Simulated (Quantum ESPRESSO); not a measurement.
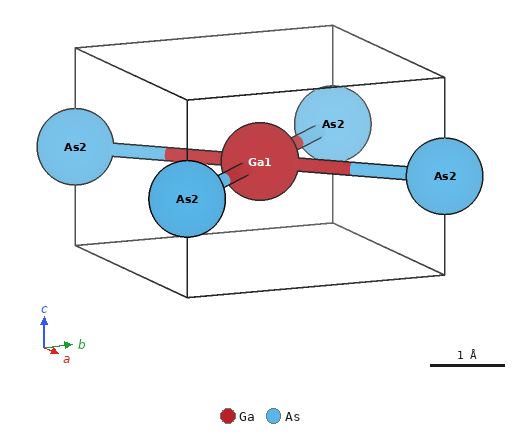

Figure 1. The input geometry (ball-and-stick view of the cell of the calculation, seen slightly off an axis; atoms are numbered from 1 in the order of the input). An atom can appear more than once, as a periodic image.

## Single-point calculation, with input and output: GaAs

System: GaAs (P4/mmm, 2 atoms in the cell).
Method: Kohn-Sham DFT of a periodic cell, PBE, SG15 PBE 1.2, no spin polarisation (Quantum ESPRESSO 7.5).

The structure was built on a prototype by a generator; it need not be a known phase.

What the program printed
```
This program is part of the open-source Quantum ESPRESSO suite
     for quantum simulation of materials; please cite
         "P. Giannozzi et al., J. Phys.:Condens. Matter 21 395502 (2009);
         "P. Giannozzi et al., J. Phys.:Condens. Matter 29 465901 (2017);
         "P. Giannozzi et al., J. Chem. Phys. 152 154105 (2020);
          URL
     in publications or presentations arising from this work. More details at

     Message from routine setup:
     using ibrav=0 with symmetry is DISCOURAGED, use correct ibrav instead

     K-points division:     npool     =       2
     Subspace diagonalization in iterative solution of the eigenvalue problem:
     a serial algorithm will be used

     G-vector sticks info
     --------------------
     sticks:   dense  smooth     PW     G-vecs:    dense   smooth      PW
     Sum        1457    1457    421                29967    29967    4789

     Using Slab Decomposition

     bravais-lattice index     =            0
     lattice parameter (alat)  =       7.2001  a.u.
     unit-cell volume          =     268.3220 (a.u.)^3
     number of atoms/cell      =            2
     number of atomic types    =            2
     number of electrons       =        18.00
     number of Kohn-Sham states=           15
     kinetic-energy cutoff     =      88.0000  Ry
     charge density cutoff     =     352.0000  Ry
     scf convergence threshold =      4.0E-10
     mixing beta               =       0.5000
     number of iterations used =            8  plain     mixing
     Exchange-correlation= PBE
                           (   1   4   3   4   0   0   0)

     celldm(1)=   7.200121  celldm(2)=   0.000000  celldm(3)=   0.000000
     celldm(4)=   0.000000  celldm(5)=   0.000000  celldm(6)=   0.000000

     crystal axes: (cart. coord. in units of alat)
               a(1) = (   1.000000   0.000000   0.000000 )
               a(2) = (   0.000000   1.000000   0.000000 )
               a(3) = (   0.000000   0.000000   0.718848 )

     reciprocal axes: (cart. coord. in units 2 pi/alat)
               b(1) = (  1.000000  0.000000  0.000000 )
               b(2) = (  0.000000  1.000000  0.000000 )
               b(3) = (  0.000000  0.000000  1.391115 )

     PseudoPot. # 1 for Ga read from file:
     Ga_ONCV_PBE-1.2.upf
     Pseudo is Norm-conserving, Zval = 13.0
     Generated using ONCVPSP code by D. R. Hamann
     Using radial grid of  602 points,  6 beta functions with:
                l(1) =   0
                l(2) =   0
                l(3) =   1
                l(4) =   1
                l(5) =   2
                l(6) =   2

     PseudoPot. # 2 for As read from file:
     As_ONCV_PBE-1.2.upf
     Pseudo is Norm-conserving, Zval =  5.0
     Generated using ONCVPSP code by D. R. Hamann
     Using radial grid of  602 points,  6 beta functions with:
                l(1) =   0
                l(2) =   0
                l(3) =   1
                l(4) =   1
                l(5) =   2
                l(6) =   2

     atomic species   valence    mass     pseudopotential
     Ga               13.00    69.72300     Ga( 1.00)
     As                5.00    74.92160     As( 1.00)

     16 Sym. Ops., with inversion, found

   Cartesian axes

     site n.     atom                  positions (alat units)
         1        Ga     tau(   1) = (   0.5000000   0.5000000   0.3594238  )
         2        As     tau(   2) = (   0.0000000   0.0000000   0.3594238  )

     number of k points=    18  Fermi-Dirac smearing, width (Ry)=  0.0037
                       cart. coord. in units 2pi/alat
        k(    1) = (   0.0000000   0.0000000   0.0000000), wk =   0.0250000
        k(    2) = (   0.0000000   0.0000000   0.2782231), wk =   0.0500000
        k(    3) = (   0.0000000   0.0000000   0.5564462), wk =   0.0500000
        k(    4) = (   0.0000000   0.2500000   0.0000000), wk =   0.1000000
        k(    5) = (   0.0000000   0.2500000   0.2782231), wk =   0.2000000
        k(    6) = (   0.0000000   0.2500000   0.5564462), wk =   0.2000000
        k(    7) = (   0.0000000  -0.5000000   0.0000000), wk =   0.0500000
        k(    8) = (   0.0000000  -0.5000000   0.2782231), wk =   0.1000000
        k(    9) = (   0.0000000  -0.5000000   0.5564462), wk =   0.1000000
        k(   10) = (   0.2500000   0.2500000   0.0000000), wk =   0.1000000
        k(   11) = (   0.2500000   0.2500000   0.2782231), wk =   0.2000000
        k(   12) = (   0.2500000   0.2500000   0.5564462), wk =   0.2000000
        k(   13) = (   0.2500000  -0.5000000   0.0000000), wk =   0.1000000
        k(   14) = (   0.2500000  -0.5000000   0.2782231), wk =   0.2000000
        k(   15) = (   0.2500000  -0.5000000   0.5564462), wk =   0.2000000
        k(   16) = (  -0.5000000  -0.5000000   0.0000000), wk =   0.0250000
        k(   17) = (  -0.5000000  -0.5000000   0.2782231), wk =   0.0500000
        k(   18) = (  -0.5000000  -0.5000000   0.5564462), wk =   0.0500000

     Dense  grid:    29967 G-vectors     FFT dimensions: (  45,  45,  32)

     Initial potential from superposition of free atoms

     starting charge      17.8922, renormalised to      18.0000
     Starting wfcs are random

     Self-consistent Calculation

     iteration #  1     ecut=    88.00 Ry     beta= 0.50
     Davidson diagonalization with overlap
     ethr =  1.00E-02,  avg # of iterations = 10.5

     Threshold (ethr) on eigenvalues was too large:
     Diagonalizing with lowered threshold

     Davidson diagonalization with overlap
     ethr =  2.58E-04,  avg # of iterations =  4.1

     total energy              =    -143.94809846 Ry
     estimated scf accuracy    <       0.03618868 Ry

     iteration #  2     ecut=    88.00 Ry     beta= 0.50
     Davidson diagonalization with overlap
     ethr =  2.01E-04,  avg # of iterations =  2.0

     total energy              =    -143.95576565 Ry
     estimated scf accuracy    <       0.00320158 Ry

     iteration #  3     ecut=    88.00 Ry     beta= 0.50
     Davidson diagonalization with overlap
     ethr =  1.78E-05,  avg # of iterations =  2.4

     total energy              =    -143.95615795 Ry
     estimated scf accuracy    <       0.00047689 Ry

     iteration #  4     ecut=    88.00 Ry     beta= 0.50
     Davidson diagonalization with overlap
     ethr =  2.65E-06,  avg # of iterations =  3.9

     total energy              =    -143.95619248 Ry
     estimated scf accuracy    <       0.00004735 Ry

     iteration #  5     ecut=    88.00 Ry     beta= 0.50
     Davidson diagonalization with overlap
     ethr =  2.63E-07,  avg # of iterations =  1.2

     total energy              =    -143.95619483 Ry
     estimated scf accuracy    <       0.00000157 Ry

     iteration #  6     ecut=    88.00 Ry     beta= 0.50
     Davidson diagonalization with overlap
     ethr =  8.72E-09,  avg # of iterations =  2.1

     total energy              =    -143.95619507 Ry
     estimated scf accuracy    <       0.00000005 Ry

     iteration #  7     ecut=    88.00 Ry     beta= 0.50
     Davidson diagonalization with overlap
     ethr =  3.05E-10,  avg # of iterations =  2.4

     total energy              =    -143.95619509 Ry
     estimated scf accuracy    <          2.9E-09 Ry

     iteration #  8     ecut=    88.00 Ry     beta= 0.50
     Davidson diagonalization with overlap
     ethr =  1.64E-11,  avg # of iterations =  2.0

     End of self-consistent calculation

          k = 0.0000 0.0000 0.0000 (  3739 PWs)   bands (ev):

    -6.0030  -5.7125  -5.7066  -5.6187  -5.6187  -4.3736   4.6621   6.3448
     6.3448  12.5668  14.0737  16.2197  16.2197  18.7616  19.4280

          k = 0.0000 0.0000 0.2782 (  3739 PWs)   bands (ev):

    -5.8768  -5.7019  -5.6984  -5.6786  -5.6786  -3.6300   5.3964   7.0161
     7.0161   9.1436  13.2901  16.9223  16.9223  17.1432  20.0897

          k = 0.0000 0.0000 0.5564 (  3748 PWs)   bands (ev):

    -5.7727  -5.7727  -5.6852  -5.6848  -5.6733  -1.6726   4.1053   7.7392
     8.5327   8.5327  11.7591  15.3257  16.7329  16.7329  18.7969

          k = 0.0000 0.2500 0.0000 (  3731 PWs)   bands (ev):

    -5.9827  -5.7251  -5.6996  -5.6219  -5.6185  -3.9424   2.1170   6.9729
     8.2646  13.1207  13.3262  14.4127  15.4653  19.5617  20.8714

          k = 0.0000 0.2500 0.2782 (  3740 PWs)   bands (ev):

    -5.8522  -5.7155  -5.6918  -5.6848  -5.6778  -3.2045   2.8545   7.6329
     8.9215   9.5473  13.8453  13.9104  15.8286  16.3006  21.7567

          k = 0.0000 0.2500 0.5564 (  3750 PWs)   bands (ev):

    -5.7857  -5.7716  -5.6998  -5.6776  -5.6389  -1.2852   4.5160   5.0179
     9.1287   9.4373  11.6960  15.5980  16.0941  16.8987  17.3593

          k = 0.0000-0.5000 0.0000 (  3750 PWs)   bands (ev):

    -5.9668  -5.7433  -5.6869  -5.6251  -5.6182  -3.2930   0.4055   8.0481
    10.4433  10.5480  10.8607  14.8394  19.8172  20.1754  20.8611

          k = 0.0000-0.5000 0.2782 (  3746 PWs)   bands (ev):

    -5.8313  -5.7322  -5.6961  -5.6773  -5.6758  -2.5687   1.1575   8.6692
    10.0798  10.9563  11.3207  11.6251  14.4820  21.7446  22.2230

          k = 0.0000-0.5000 0.5564 (  3736 PWs)   bands (ev):

    -5.7981  -5.7705  -5.7144  -5.6719  -5.6045  -0.7264   3.2869   5.3108
     8.2982  10.0801  13.3745  13.4758  13.7430  18.3704  18.5237

          k = 0.2500 0.2500 0.0000 (  3733 PWs)   bands (ev):

    -5.9723  -5.7821  -5.6842  -5.6217  -5.6212  -3.4778   2.0157   4.5744
     8.7962  12.1503  14.6801  16.0026  18.0760  19.7788  20.6968

          k = 0.2500 0.2500 0.2782 (  3748 PWs)   bands (ev):

    -5.8387  -5.7580  -5.6857  -5.6854  -5.6730  -2.7606   2.7570   5.2738
     9.3511  10.0237  12.7437  15.6366  16.5373  18.8150  19.3866

          k = 0.2500 0.2500 0.5564 (  3724 PWs)   bands (ev):

    -5.7850  -5.7808  -5.7280  -5.6608  -5.6212  -0.8791   4.8134   5.0887
     6.9135   9.4190  11.7179  14.2959  15.0230  17.7209  18.6090

          k = 0.2500-0.5000 0.0000 (  3762 PWs)   bands (ev):

    -5.9618  -5.8313  -5.6690  -5.6244  -5.6210  -2.8352   1.0410   5.1123
     6.3170  14.5748  14.9955  15.6910  20.3214  20.6527  21.7930

          k = 0.2500-0.5000 0.2782 (  3732 PWs)   bands (ev):

    -5.8228  -5.7994  -5.6908  -5.6835  -5.6600  -2.1410   1.7919   5.8047
     7.0194  10.3945  14.3680  15.2568  16.9058  19.5569  19.9784

          k = 0.2500-0.5000 0.5564 (  3740 PWs)   bands (ev):

    -5.7942  -5.7798  -5.7532  -5.6510  -5.5994  -0.3184   3.9087   5.5505
     7.4729   8.2844   9.8404  14.5675  15.2119  17.3552  18.4978

          k =-0.5000-0.5000 0.0000 (  3752 PWs)   bands (ev):

    -5.9572  -5.9046  -5.6510  -5.6237  -5.6237  -2.2819   2.6134   3.4540
     3.4540  15.1651  18.5130  18.5130  21.0192  21.0779  23.2916

          k =-0.5000-0.5000 0.2782 (  3736 PWs)   bands (ev):

    -5.8566  -5.8155  -5.6885  -5.6885  -5.6445  -1.6146   3.3738   4.1662
     4.1662  10.6808  15.6203  17.6068  17.6068  19.7432  19.7432

          k =-0.5000-0.5000 0.5564 (  3756 PWs)   bands (ev):

    -5.7915  -5.7889  -5.7889  -5.6340  -5.5904   0.1961   5.7071   5.8435
     5.8435   5.8458  10.0414  13.1740  13.1740  21.0336  21.0336

     the Fermi energy is     9.2370 ev

!    total energy              =    -143.95619509 Ry
     estimated scf accuracy    <          1.1E-10 Ry
     smearing contrib. (-TS)   =      -0.00071701 Ry
     internal energy E=F+TS    =    -143.95547807 Ry

     The total energy is F=E-TS. E is the sum of the following terms:
     one-electron contribution =     -72.70349827 Ry
     hartree contribution      =      49.07165400 Ry
     xc contribution           =     -21.17935706 Ry
     ewald contribution        =     -99.14427674 Ry

     convergence has been achieved in   8 iterations

     Forces acting on atoms (cartesian axes, Ry/au):

     atom    1 type  1   force =     0.00000000    0.00000000    0.00000000
     atom    2 type  2   force =     0.00000000    0.00000000    0.00000000

     Total force =     0.000000     Total SCF correction =     0.000000

     Computing stress (Cartesian axis) and pressure

          total   stress  (Ry/bohr**3)                   (kbar)     P=       15.41
   0.00043555   0.00000000   0.00000000           64.07        0.00        0.00
   0.00000000   0.00043555   0.00000000            0.00       64.07        0.00
   0.00000000   0.00000000  -0.00055685            0.00        0.00      -81.92

=------------------------------------------------------------------------------=
   JOB DONE.
=------------------------------------------------------------------------------=
```

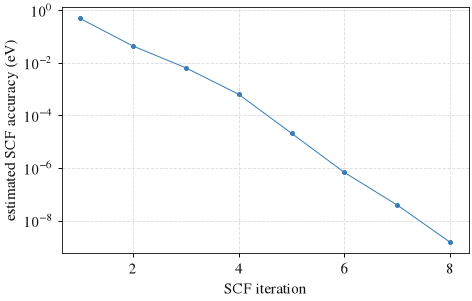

Figure 2. Convergence of the self-consistent field: estimated SCF accuracy against the iteration. The field takes 8 iterations in all.

This output came from the following input.

Input
```
&CONTROL
  calculation = 'scf'
  prefix = 'pwscf'
  outdir = './tmp'
  pseudo_dir = './pseudo'
  tprnfor = .true.
  tstress = .true.
  disk_io = 'nowf'
/
&SYSTEM
  ibrav = 0
  nat = 2
  ntyp = 2
  ecutwfc = 88
  nbnd = 15
  occupations = 'smearing'
  smearing = 'fd'
  degauss = 0.00367493
/
&ELECTRONS
  conv_thr = 4d-10
  electron_maxstep = 120
  mixing_beta = 0.5
/
ATOMIC_SPECIES
Ga    69.7230 Ga_ONCV_PBE-1.2.upf
As    74.9216 As_ONCV_PBE-1.2.upf
CELL_PARAMETERS angstrom
   3.8101400000    0.0000000000    0.0000000000
   0.0000000000    3.8101400000    0.0000000000
   0.0000000000    0.0000000000    2.7389100000
ATOMIC_POSITIONS crystal
Ga     0.5000000000    0.5000000000    0.5000000000
As     0.0000000000    0.0000000000    0.5000000000
K_POINTS automatic
4 4 5 0 0 0
```

Launch command:
```bash
OMP_NUM_THREADS=1 mpirun -n 2 pw.x -nk 2 -in pw.in > pw.out
```

Key numbers

| quantity | value |
| --- | --- |
| outcome | converged |
| space group (tolerance 0.01 Å) | P4/mmm (123) |
| electrons treated | 18 |
| free energy | −1958.6238 eV |
| Fermi energy | 9.237 eV |
| gap on the k-point mesh | none (metallic) |
| pressure | 1.54 GPa |
| largest force (length of the vector) | under 0.001 eV/Å |
| hardware | 2 threads of Arm Neoverse V1, 24 GiB of memory available, shared host |
| wall time | 8.3 s (CPU time 16 s) |
| peak memory | 0.14 GiB |

Points of doubt noted for this run: coarse mesh.
